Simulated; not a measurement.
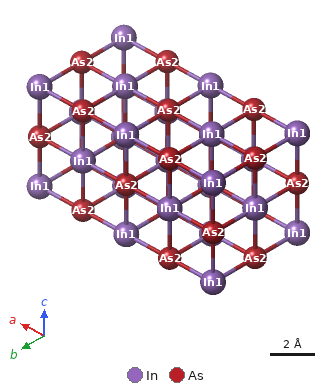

Starting structure of a crystal of InAs (built on the rocksalt type). Style: ball-and-stick. Shown: the conventional cell (4 times the calculation's cell), repeated 2 × 1 × 1 with one cell outlined, from a free direction. Lengths and directions refer to the drawn axes.

The calculation used DFT, PBEsol, plane waves, PAW.

Input
```yaml
crystal:
  lattice:
    - [0.0, 2.75418, 2.75418]
    - [2.75418, 0.0, 2.75418]
    - [2.75418, 2.75418, 0.0]
  atoms:
    - { symbol: In, position: [0.0, 0.0, 0.0] }
    - { symbol: As, position: [0.5, 0.5, 0.5] }
kpoints:
  mp_grid: { grid: [6, 6, 6] }
hamiltonian:
  xc: pbesol
scf:
  occupations: { method: fermi_dirac, width: 0.03 }
relax:
  f_tol: 0.01
  cell: {}
  max_steps: 120
```

Run as
```bash
dft run input.yaml --threads 2 --pin off --max-ram 29491MiB --backend cpu --events-out ev --progress --plain --runs-dir out
```

### Where does the relaxation end?

Over 4 accepted moves (5 points after the start) the energy falls by 66.5 meV per cell of the calculation. All forces vanish by symmetry, so only the cell relaxes. Pressure: 6.63 GPa at the start and −0.01 GPa at the end. The SCF was repeated once at an unchanged geometry on a basis and grid sized afresh for the cell, which shifted the energy by 0.9 meV per cell of the calculation at most. No atom moves by more than 0.005 Å relative to the cell. The drawn cell changes as follows: a = b = c 5.508 → 5.655 Å (+2.7 %); the volume changes by +8.2 %. Near-neighbour distances that change, for instance: In1–As2 2.754 → 2.828 Å. The space group stays Fm-3m (No. 225). The run took 2.3 s on 2 threads of AMD EPYC 7R13 Processor (Zen 3) (shared host), peak memory 0.46 GiB.

The structure at the end:

```xyz
2
Lattice="0.0000 2.8277 2.8277 2.8277 0.0000 2.8277 2.8277 2.8277 0.0000" Properties=species:S:1:pos:R:3 pbc="T T T"
In    0.0000    0.0000    0.0000
As    2.8277    2.8277    2.8277
```

The end point in the same view:

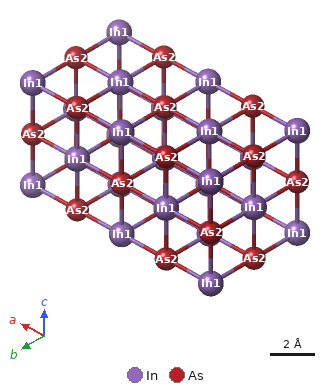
